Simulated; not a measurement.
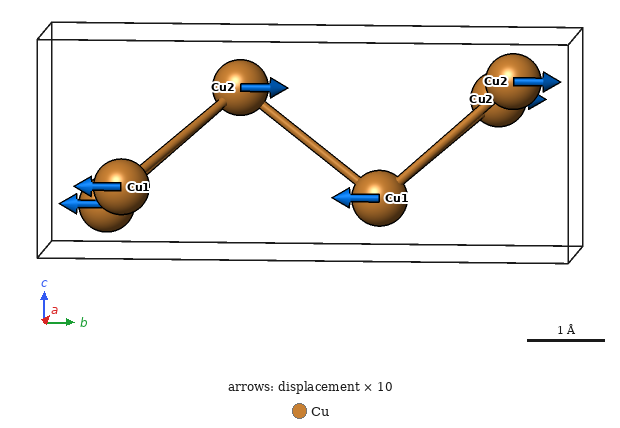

A relaxation of crystalline Cu (built on the Ga_15 type) (coarse preliminary run). The starting structure is drawn; blue arrows show the displacements (the part carried along by the change of the cell is left out), 10 times their true length.

Style: ball-and-stick. Shown: the conventional cell (2 times the calculation's cell), from a free direction. Lengths and directions refer to the drawn axes.

Case: Ga type (C2/c, No. 15).

Theory: DFT PBE, scalar-relativistic, plane waves, PAW.

Input file:
```yaml
crystal:
  lattice:
    - [1.1885236452, -3.4602967876, 0.0]
    - [1.1885236452, 3.4602967876, 0.0]
    - [-0.1009342749, 0.0, 2.8616779043]
  atoms:
    - { symbol: Cu, position: [0.869, 0.131, 0.25] }
    - { symbol: Cu, position: [0.131, 0.869, 0.75] }
basis:
  ecutwfc: 420
kpoints:
  mp_grid: { grid: [8, 8, 6] }
hamiltonian:
  xc: pbe
scf:
  occupations: { method: gaussian, width: 0.1 }
  lower_state_search: "off"
output:
  forces: true
  stress: true
  eigenvalues: true
relax:
  adjacent_minimum: "off"
  f_tol: 0.04
  max_steps: 70
  cell: { stress_tol: 0.4 }
```

What happened in the run?

Answer. The largest moves relative to the cell, 0.063 Å, are those of Cu1 and Cu2. Cu2 goes along +b. The volume changes by +3.1 %, with a 2.377 → 2.470 Å (+3.9 %), b 6.921 → 8.514 Å (+23.0 %), c 2.863 → 2.701 Å (−5.7 %), β 92.0° → 121.3°. Some distances before and after: Cu1–Cu1 3.656 → 2.544 Å, Cu1–Cu2 2.509 → 3.117 Å, Cu1–Cu2 (another image) 2.310 → 2.500 Å, Cu1–Cu1 (another image) 2.863 → 2.701 Å. The space group stays C2/c (No. 15). After 18 accepted moves (24 points after the start) the energy has fallen by 220 meV per atom. The largest force component goes from 0.66 to 0.0018 eV/Å. Pressure: 14.01 GPa at the start and 0.04 GPa at the end. The line search rejected the trial steps at points 9, 11, 13, 21 of the run, counted from 0. At 2 points the geometry stayed and the basis and grid were re-selected for the new cell (energy shift of 34.8 meV per atom at most each time).

Time and hardware: the PBE cell relaxation behind this (2 atoms in its input) took 84 s of wall time on one thread (processor not recorded). The program was a development build.
